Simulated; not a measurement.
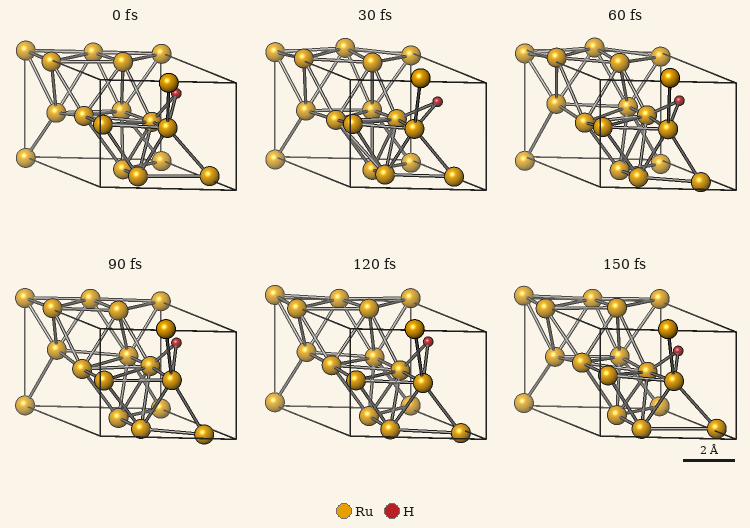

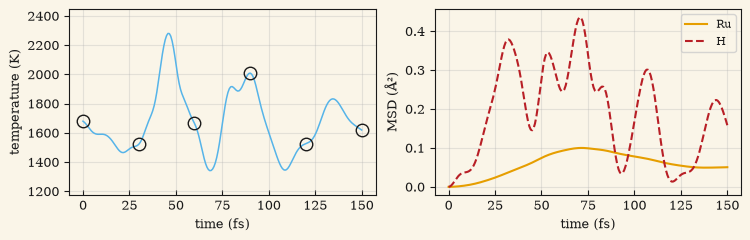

A Born-Oppenheimer molecular dynamics run of Ru with an interstitial H (13 atoms in the cell), 150 fs long. It starts from the last geometry of an earlier run, with fresh velocities. Frames and the history of the run. Style: ball-and-stick. Shown: the simulation cell, slightly off an axis. Bonds to atoms that aren't drawn are left out.

Computed with DFT PBE, scalar-relativistic, plane waves, PAW. Run with plane-wave cutoff 420 eV; k-point mesh 2 × 2 × 3; Fermi-Dirac smearing 0.05 eV; low-accuracy preset; Nosé-Hoover thermostat (NVT); set temperature 1680 K; time step 0.75 fs; thermostat time 10.0 fs.

Input file:
```yaml
accuracy: low
crystal:
  lattice:
    - [5.4, 0.0, 0.0]
    - [-4.05, 7.014806, 0.0]
    - [0.0, 0.0, 4.2768]
  atoms:
    - { symbol: Ru, position: [-0.00323999, -0.01832514, -0.00648827] }
    - { symbol: Ru, position: [0.14168128, 0.21947095, 0.52341671] }
    - { symbol: Ru, position: [-0.01296956, 0.32727438, 0.039427] }
    - { symbol: Ru, position: [0.19114955, 0.5597835, 0.5100759] }
    - { symbol: Ru, position: [0.01349963, 0.67224037, -0.02115509] }
    - { symbol: Ru, position: [0.1598439, 0.87044915, 0.45089934] }
    - { symbol: Ru, position: [0.501783, -0.00456737, -0.01261126] }
    - { symbol: Ru, position: [0.60802372, 0.20304287, 0.51215973] }
    - { symbol: Ru, position: [0.45037277, 0.31112132, 0.02544356] }
    - { symbol: Ru, position: [0.68990311, 0.55678053, 0.47079288] }
    - { symbol: Ru, position: [0.53913273, 0.66793595, -0.00714709] }
    - { symbol: Ru, position: [0.64181135, 0.87488728, 0.48199587] }
    - { symbol: H, position: [0.78273976, 0.39981306, 0.78261407] }
basis:
  ecutwfc: 420.0
kpoints:
  mp_grid: { grid: [2, 2, 3] }
hamiltonian:
  xc: pbe
scf:
  occupations: { method: fermi_dirac, width: 0.05 }
  lower_state_search: "off"
  max_iter: 80
md:
  timestep: 0.75
  n_steps: 200
  ensemble: nvt_nose_hoover
  temperature: 1680.0
  initial_velocities: maxwell_boltzmann
  seed: 623767
  nose_hoover: { tau: 10.0, chain_length: 1 }
```

Command:
```bash
dft run input.yaml --threads 2 --pin off --max-ram 5120MiB --backend cpu --events-out ev --progress --plain --runs-dir out
```

**What happens in this trajectory?**

The mean temperature in the second half is 1686 K (standard deviation 186 K). The potential energy still changes at the end, so equilibrium isn't shown. The potential energy in the second half lies on average 45.8 meV per atom above the first frame. Root-mean-square distances from the starting positions over the second half, with the common drift of all atoms taken out: H 0.39 Å, Ru 0.26 Å. The run lasts only 150 fs, too short to tell vibration from diffusion. The conserved quantity stays between −0.044 and 0.17 meV per atom of its start. A straight-line fit has a slope that amounts to −0.047 meV per atom over 150 fs (under 0.1 % of the mean kinetic energy), and the ripple about it is 0.1 % of the kinetic energy's fluctuation. With a drift under 2 % and a ripple under 7 %, the integration is accurate. The thermostat's time constant is so short that it disturbs the motion.

Limits of the set-up: the k-point mesh may be coarse for a cell with partly filled bands; the program's low-accuracy preset was used; the periodic images lie only 4.3 Å apart, so the values are limited by the cell's size.

Cost: 12 min on 2 threads of Arm Neoverse V2, on a shared host, peak memory 0.61 GiB.
